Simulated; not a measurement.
```xyz
12
Lattice="3.0483 0.0000 0.0000 0.0000 3.0483 0.0000 0.0000 0.0000 12.8996" Properties=species:S:1:pos:R:3 pbc="T T T"
Mg    0.0000    0.0000    0.0000
Mg    1.5242    1.5242    6.4498
Zn    1.5242    1.5242    2.1587
Zn    0.0000    0.0000    8.6085
Zn    0.0000    0.0000    4.2910
Zn    1.5242    1.5242   10.7408
O     1.5242    1.5242    4.3163
O     0.0000    0.0000   10.7661
O     1.5242    1.5242    0.0000
O     0.0000    0.0000    6.4498
O     0.0000    0.0000    2.1335
O     1.5242    1.5242    8.5833
```

Space group I4/mmm; a structure generated by program, which may or may not match a known phase; computed pressure about −13 GPa in this cell.

Method: DFT LDA, scalar-relativistic, plane waves, PAW.

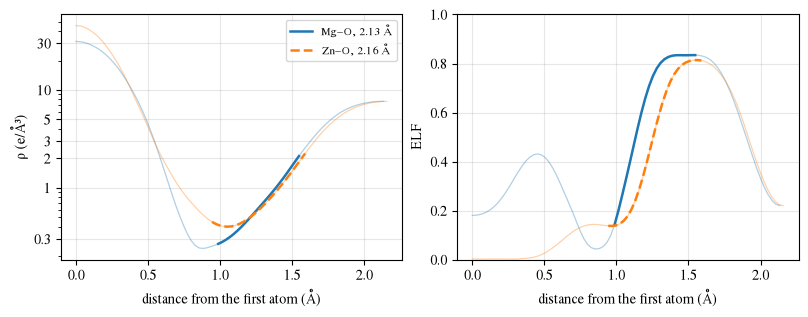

MgZn2O3. Valence charge density (pseudo) and electron localisation function along straight lines between neighbouring atoms. Thin, pale parts lie inside the atomic spheres.

Core electrons are frozen (PAW), and the valence fields are smoothed inside the atomic spheres.

**Compare the contacts.**

Mg–O (2.13 Å): ρ at the midpoint is about 0.31 e/Å³; the ELF peaks at about 0.85 in the valence shell of O, 0.6 Å from its nucleus, and is about 0.35 at the midpoint (an ionic contact with no shared pair).
Zn–O (2.16 Å): the density is about 0.4 e/Å³ at the midpoint; the ELF peaks at about 0.80 in the valence shell of O, 0.6 Å from its nucleus, and is about 0.20 at the midpoint: no shared electron pair shows on this line.

Timing: the LDA single point behind this (6 atoms in its input) took 2.9 min on one thread of AMD EPYC (Zen 3), with a peak memory of 0.87 GiB. Command: `dft run input.yaml --threads 1 --pin off --max-ram 2560MiB --backend cpu --events-out ev --progress --plain --runs-dir out`. The host was shared with other jobs. The program was a development build.
